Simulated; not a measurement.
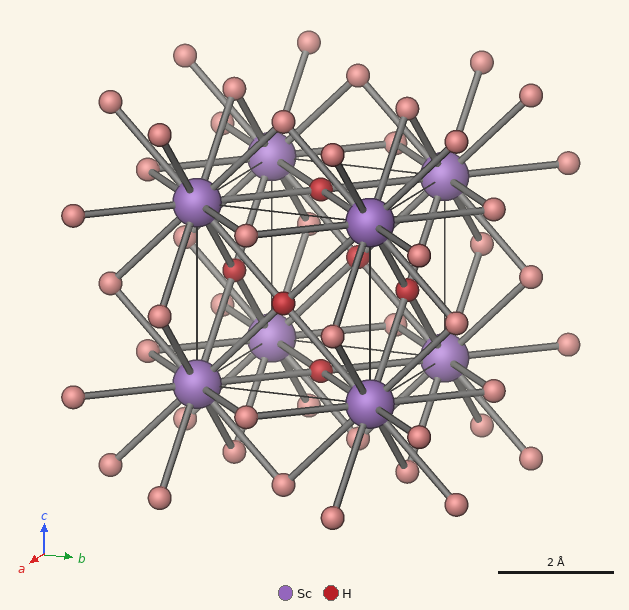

Structure drawing (ball-and-stick), viewed slightly off an axis. The lines enclose the simulation cell; boundary atoms appear with their images. Atoms of adjacent cells appear where they bond to atoms in the box, in fainter colours.

```yaml
crystal:
  lattice:
    - [3.28248, 0.00000, 0.00000]
    - [0.00000, 3.28248, 0.00000]
    - [0.00000, 0.00000, 3.28248]
  atoms:
    - { symbol: Sc, position: [0.00000, 0.00000, 0.00000] }
    - { symbol: H, position: [0.00000, 0.50000, 0.50000] }
    - { symbol: H, position: [0.50000, 0.00000, 0.50000] }
    - { symbol: H, position: [0.50000, 0.50000, 0.00000] }
```

Level of theory and settings: unnamed code, DFT, PAW plane waves, PBE, an energy cutoff of 420 eV, a 10×10×10 k-point grid, Fermi-Dirac smearing of 0.1 eV, no spin polarisation. The pressure of the cell is -14 GPa.

### How charged are the atoms, by the Bader scheme?

Sc +1.66 e; H -0.55 e.

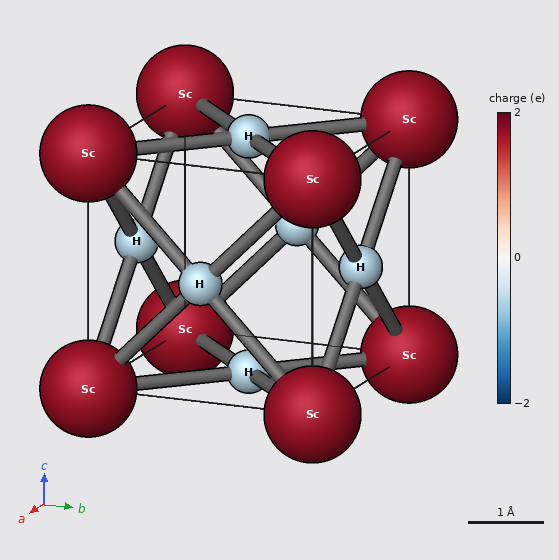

The atoms coloured by those charges.

The geometry is that of a generated cell, made by putting these elements into a known structure type (the compound may or may not exist in this form), without relaxation. It was run through an electronic-structure code as a DFT input.

At this level of theory the cell isn't at rest (stretched, at -14 GPa), so its distances can differ from those at equilibrium, the more so the softer the solid.

Run time: the run behind this (4 atoms in its input) took 16 s of wall time on one thread (processor not recorded). Launch command: `dft run input.yaml --threads 1 --pin off --max-ram 2560MiB --backend cpu --events-out ev --progress --plain --runs-dir out`. The program was a development build.
